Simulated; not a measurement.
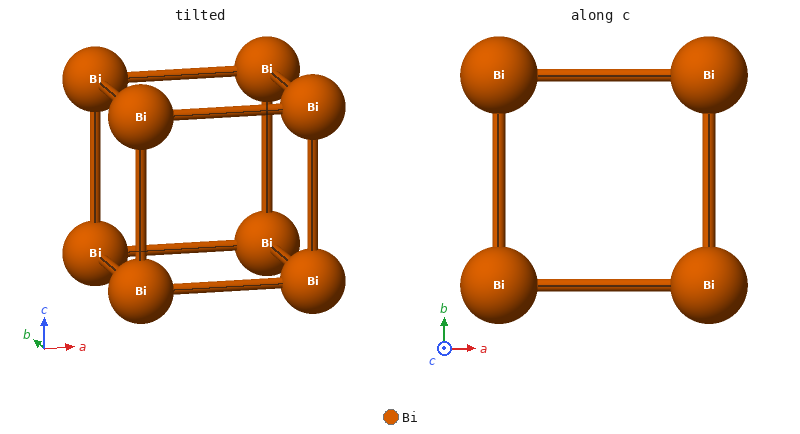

The image is a ball-and-stick drawing of a crystal, viewed slightly off an axis and along the c axis. The unit cell is drawn as a box.

Bi, a = 3.272 Å, b = 3.272 Å, c = 3.283 Å, α = 90.00°, β = 90.00°, γ = 90.00°. Strictly the space group is P4/mmm (No. 123, within 0.01 Å). It is a distorted form of a primitive cubic structure, space group Pm-3m (No. 221) within 0.25 Å: simple cubic (α-Po type). It goes back to a structure type filled with this element by a generator (whether the element takes this form wasn't checked). Earlier steps of the study may have refined or changed the cell and positions. It was run through an electronic-structure code as a DFT input.

This one geometry was computed with an electronic-structure code (DFT, plane waves, PAW) at three levels of theory: r2SCAN, PBE and LDA.

**Which level gives the highest pressure at this volume, and what does that say about its equilibrium volume?**

Highest: PBE (0.0 GPa), which points to the largest equilibrium volume. Lowest, with the smallest volume: LDA (-3.5 GPa). Levels within 0.5 GPa of each other can't be told apart.

**How does the band gap change with the level of theory?**

All levels give a metal.

**Collect the results in a table.**

| level | cutoff (eV) | k-mesh of the run's cell | gap (eV) | pressure (GPa) |
| --- | --- | --- | --- | --- |
| r2SCAN | 500 | 18×18×16 | metal | -1.0 |
| PBE | 420 | 18×18×16 | metal | 0.0 |
| LDA | 420 | 18×18×16 | metal | -3.5 |

Gaps are taken on the k-mesh or band path of each run.

Wall-clock times: PBE single point, 9.3 s; LDA single point, 9.7 s; r2SCAN single point, 17 s. They ran on 4 threads of Arm Neoverse V1. Launch command: `dft run input.yaml --threads 4 --pin off --max-ram 8192MiB --backend cpu --events-out ev --progress --plain --runs-dir out`. The times give a sense of scale, and aren't a controlled comparison. The hosts were shared, so the times are rough. The program was a development build.
